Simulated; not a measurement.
```xyz
17
Lattice="0.0000 5.4300 5.4300 5.4300 0.0000 5.4300 5.4300 5.4300 0.0000" Properties=species:S:1:pos:R:3 pbc="T T T"
Si    5.4273    5.4264    0.0012
Si    1.3500    1.3500    1.3487
Si    2.7136    2.7140    0.0470
Si    4.0755    4.0759    1.3548
Si    2.7151    0.0511    2.7143
Si    4.0805    1.3512    4.0790
Si    5.3844    2.7146    2.7164
Si    6.7455    4.1113    4.1144
Si    0.0507    2.7151    2.7139
Si    1.3520    4.0799    4.0780
Si    2.7146    5.3856    2.7160
Si    4.1094    6.7481    4.1117
Si    2.7161    2.7157    5.3800
Si    4.1240    4.1233    6.7350
Si    5.4408    5.4445    5.4242
Si    6.7518    6.7518    6.7535
Ge    8.1630    8.1687    8.1347
```

PAW files of the earlier set (soft_1).

Method: DFT PBE, scalar-relativistic, plane waves, PAW.

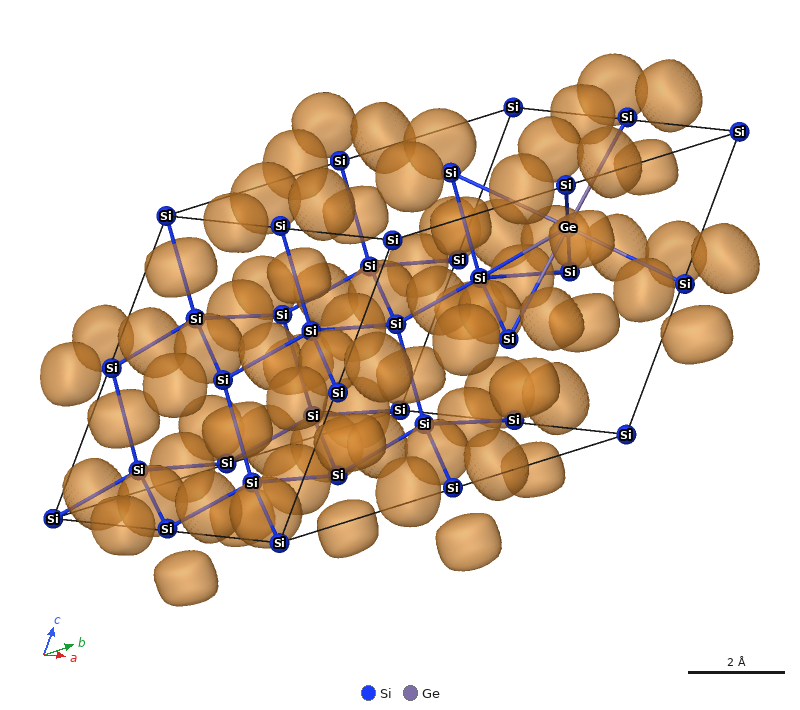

Si16Ge (cell with a defect). Isosurface of the ELF at 0.75 (orange), seen at an oblique angle. Only the valence region is drawn (cores and ρ < 0.01 e/Å³ removed). Sticks mark near contacts.

In a PAW calculation such maps are meaningful between the atoms, not at the nuclei.

> What do the ELF domains correspond to?

The ELF exceeds this value in 32 regions between bonded Si–Si atoms, counted in one cell of 17 atoms. Any copies at cell faces, edges or corners count once.

Values along some short contacts:
Si–Si (2.28 Å): the ELF peaks at about 0.95 between the atoms. Si–Ge (2.41 Å): the ELF peaks at about 0.60 in the valence shell of Si, 1.0 Å from its nucleus, and is about 0.55 at the midpoint.

> Metal or insulator at this level of theory?

It is gapless in this calculation (a metal or semimetal).

Timing: the PBE relaxation behind this (17 atoms in its input) took 32 s on one thread of Intel Xeon Platinum 8259CL (Skylake/Cascade Lake), with a peak memory of 0.62 GiB. Command: `dft run input.yaml --threads 1 --pin off --max-ram 3072MiB --backend cpu --events-out ev --progress --plain --runs-dir out`. The host was shared, and the program was a development build.
